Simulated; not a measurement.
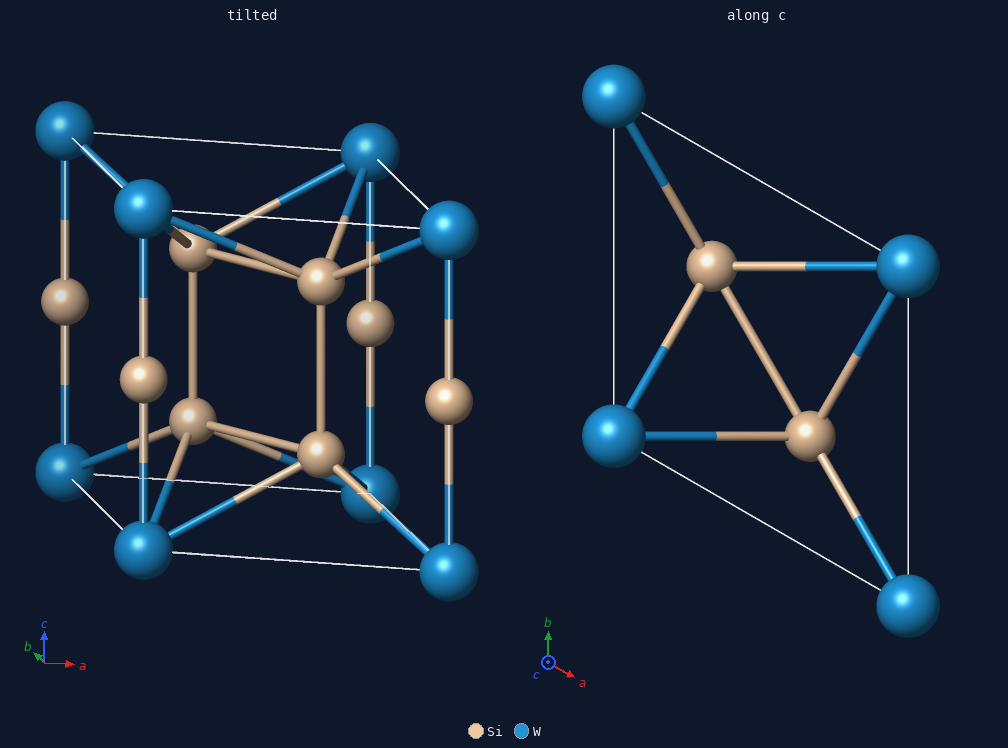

The structure above is drawn in ball-and-stick style and viewed slightly off an axis and along the c axis. The parallelepiped is the conventional unit cell. Cell: a = 4.47 Å, b = 4.47 Å, c = 4.98 Å, α = 90.00°, β = 90.00°, γ = 120.00°.

Origin of the cell: a random cell made by a generator, so it need not be a real form of the compound. Earlier steps of the study, as a rule a relaxation of our own, may have changed the cell and positions, so they can lie some per cent off the listed ones. It was the input of a calculation with the program.

What does the picture show?

The formula is Si$_{5}$W. The structure has P6/mmm (No. 191) symmetry and a primitive hexagonal lattice. The cell holds 6 atoms (5 Si, 1 W), Z = 1. Counting contacts within bonding distance, the coordination numbers are Si 2 to 8 (mean 6.8) and W 14.

The calculation used an electronic-structure code, DFT PBE, scalar-relativistic, plane waves, PAW, with a 420 eV plane-wave basis, Brillouin-zone sampling on a 12×12×8 mesh, Gaussian smearing of 0.1 eV, no spin polarisation.

Does it come out as a metal, or with a gap?

No gap: in this calculation bands cross the Fermi level.

Give the Bader charge of each element.

Si -0.13 to +0.11 e; W +0.40 e.

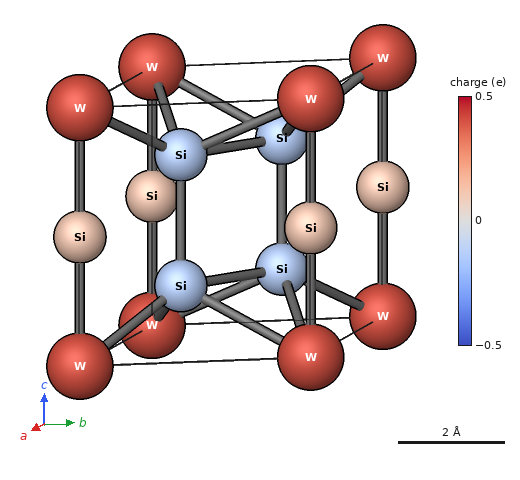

The atoms coloured by those charges. The run's cell of 6 atoms is drawn.

Does the calculation find this structure at rest?

Yes. All forces vanish to within 0.01 eV/Å. The pressure is 0.0 GPa, close to zero.

Timing: the PBE single point behind this (6 atoms in its input) took 2.9 min of wall time on one thread of Intel Xeon at 2.5 GHz (Skylake/Cascade Lake), with a peak memory of 0.56 GiB. Launch command: `dft run input.yaml --threads 1 --pin off --max-ram 2560MiB --backend cpu --events-out ev --progress --plain --runs-dir out`. The host was shared, and the program was a development build.
